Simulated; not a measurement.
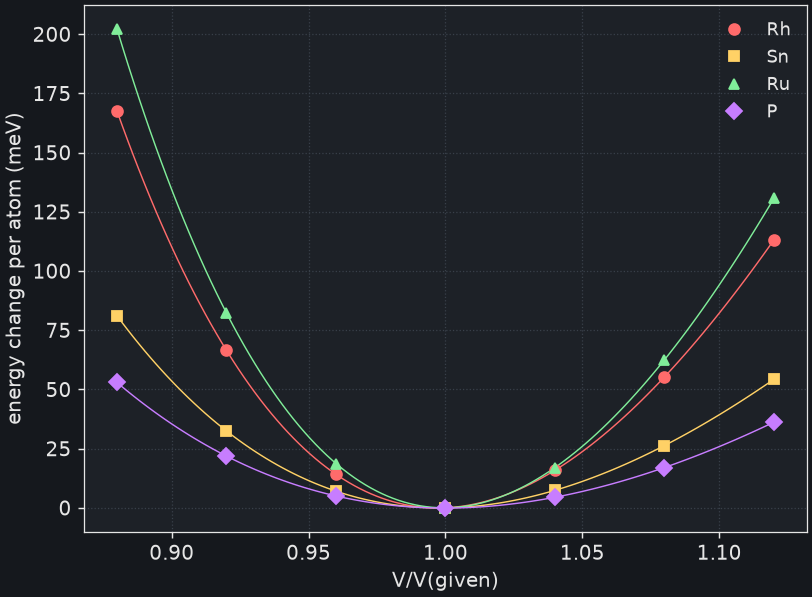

The plot gives the computed energy change per atom against V/V(given), with one curve for each element, for P, Rh, Ru and Sn (all in space group Fd-3m (No. 227)).

Calculation: plane-wave DFT, scalar-relativistic PAW made under PBE with cores redone for the functional, no dispersion; the given relaxed cell is scaled uniformly, energy at zero smearing counts from the unscaled cell, pressure at the given Fermi-Dirac smearing is positive in compression. Level: PBEsol, no spin polarisation.

wave cutoff 420 eV; smearing width 0.1 eV.

Settings that differ: Rh: k mesh 11×11×11; Sn: k mesh 14×14×14; Ru: k mesh 11×11×11; P: k mesh 17×17×17; V(given) differs: Rh 20.08 Å³/atom, Sn 35.03 Å³/atom, Ru 19.59 Å³/atom, P 19.40 Å³/atom.

Tabulate the plotted points.

Rh:
| V/V(given) | energy change per atom (meV) |
| --- | --- |
| 0.88 | 168 |
| 0.92 | 67 |
| 0.96 | 14 |
| 1.00 | 0 |
| 1.04 | 16 |
| 1.08 | 55 |
| 1.12 | 113 |

Sn:
| V/V(given) | energy change per atom (meV) |
| --- | --- |
| 0.88 | 81.13 |
| 0.92 | 32.49 |
| 0.96 | 7.08 |
| 1.00 | 0.00 |
| 1.04 | 7.43 |
| 1.08 | 26.33 |
| 1.12 | 54.31 |

Ru:
| V/V(given) | energy change per atom (meV) |
| --- | --- |
| 0.88 | 202 |
| 0.92 | 82 |
| 0.96 | 19 |
| 1.00 | 0 |
| 1.04 | 17 |
| 1.08 | 63 |
| 1.12 | 131 |

P:
| V/V(given) | energy change per atom (meV) |
| --- | --- |
| 0.88 | 52.99 |
| 0.92 | 21.81 |
| 0.96 | 5.07 |
| 1.00 | 0.00 |
| 1.04 | 4.49 |
| 1.08 | 16.98 |
| 1.12 | 36.25 |

Run times: 28 timed runs behind this (PBEsol equation of state; inputs of 2 atoms) needed 1.1 to 4 s of wall time each (median 1.8 s), on 2 to 4 threads (processor not recorded). The program was a development build.
